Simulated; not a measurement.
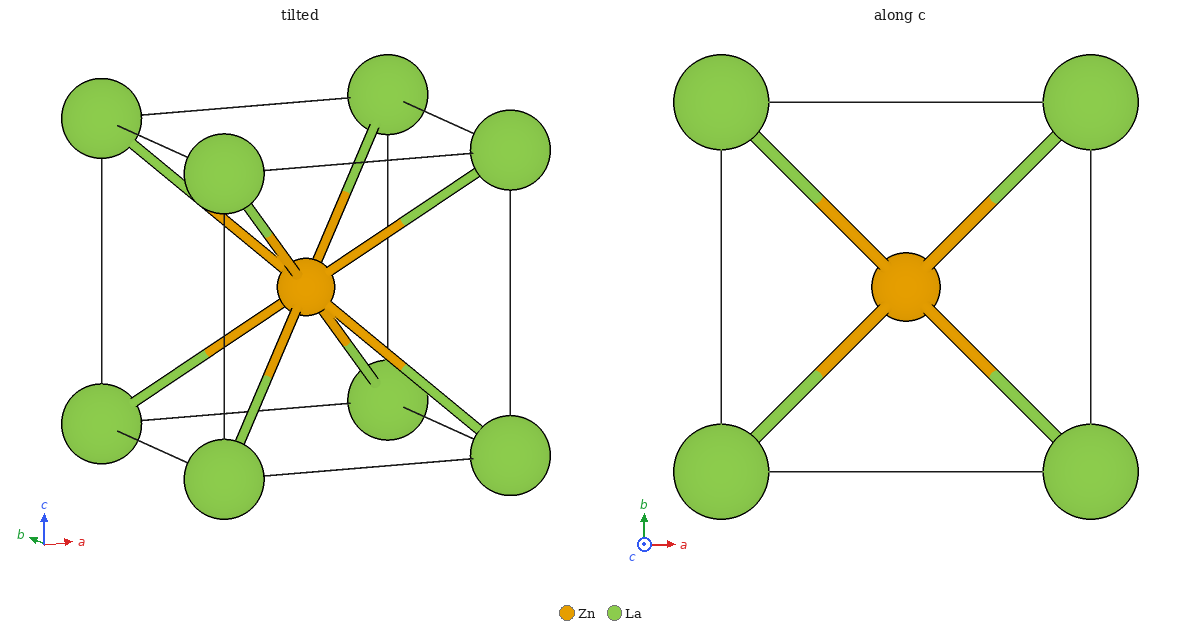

Crystal structure, ball-and-stick style, seen slightly off an axis and along the c axis. Atoms at the boundary of the conventional unit cell (the box) are drawn once for each face, edge or corner they touch. Cell: a = 3.76 Å, b = 3.76 Å, c = 3.76 Å, α = 90.00°, β = 90.00°, γ = 90.00°.

The structure is a generated cell, made by putting these elements into a known structure type (the compound may or may not exist in this form); no relaxation was done. It went into a calculation with the program.

Q: What structure is drawn here?

A: The solid is LaZn. It is primitive cubic, space group Pm-3m (No. 221). In terms of structure types, this is caesium chloride (CsCl, B2) type. In the cell are 1 La, 1 Zn, which makes 1 formula unit. Around each Zn lie eight La in a cubic arrangement at about 3.3 Å. La is surrounded by eight Zn in a cubic arrangement at about 3.3 Å. The bonds build a three-dimensional framework.

Run with DFT, PAW plane waves, PBE, spin-orbit and these settings: plane-wave cutoff 420 eV, a 9×9×9 grid in reciprocal space, Fermi-Dirac smearing of 0.1 eV, no moments seeded, so the run stays non-magnetic, spinor wavefunctions.

Q: Does it come out as a metal, or with a gap?

A: No gap: in this calculation bands cross the Fermi level.

Q: State the Bader charges by element.

A: La +0.97 e; Zn -0.97 e.

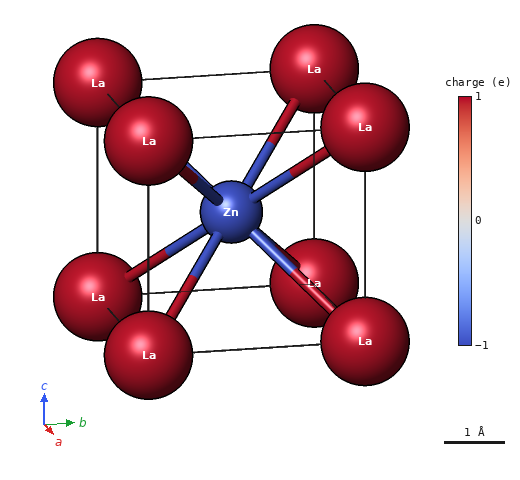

The atoms coloured by those charges. The run's cell of 2 atoms is drawn.

Q: Is the structure relaxed at this level of theory?

A: Yes. All forces vanish to within 0.01 eV/Å. The pressure is 0.2 GPa, so the cell would expand.

The run behind this (2 atoms in its input) took 36 s of wall time on 2 threads (processor not recorded). The program was a development build.
